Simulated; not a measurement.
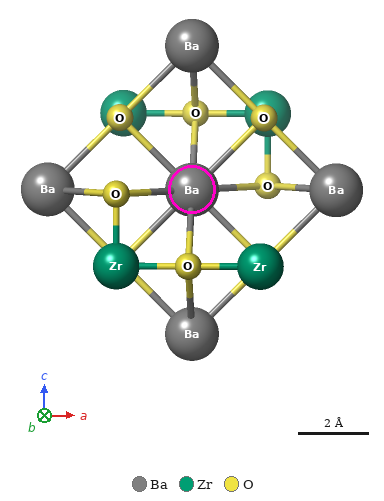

Perfect BaZrO3. Style: ball-and-stick. Shown: the atoms within 4.6 Å of one point, in a slice 4.2 Å thick across the line of sight, from a free direction.

Level of theory: DFT, PBEsol, PAW, plane waves. (plane-wave cutoff 420 eV; k-point mesh 1 × 1 × 1; mesh shifted by (0.25, 0.25, 0.25); collinear spin) Fermi-Dirac smearing of 0.01 eV. A uniform background neutralises the charged cell. The axes drawn are those of the host's conventional cell.

A barium atom is replaced by iron at the ringed place, in charge state −1. The supercell has 40 sites, and the atoms are relaxed at the host's cell.

Q: How do the neighbours respond?

A: In the host the Ba atom has 12 O at 2.96 Å; the Fe atom ends with 3 O at 1.96 to 2.07 Å. Of the host's atoms, a barium atom moves furthest from its site, by 0.32 Å. The Fe atom itself moves about 1.52 Å from where it was put, the exact value depending on how a shift of the host is counted. The cell's net moment is 3.00 μB.

The relaxed defect, seen from the same direction:

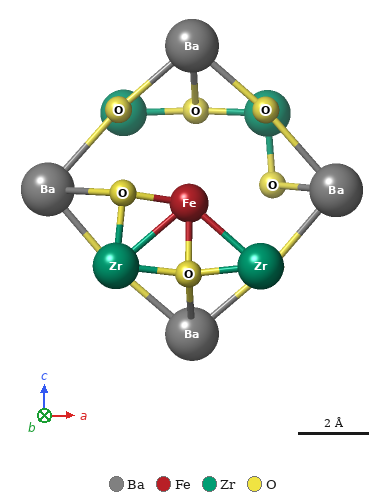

Limits of the set-up: the periodic images lie only 8.4 Å apart, so the values are limited by the cell's size; the cell is charged, on a uniform background, and energies carry no finite-size correction.

Timing: the PBEsol relaxation behind this (40 atoms in its input) took 25 s of wall time on one NVIDIA GB200 GPU, with 8 threads of Arm Neoverse V2. The command was `dft run in.yaml --threads 8 --pin off --max-ram 118750MiB --runs-dir r --events-out ev --progress --plain --backend cuda --devices 0, --max-vram 170GiB`. The machine was shared, so the time is rough. The program was a development build.
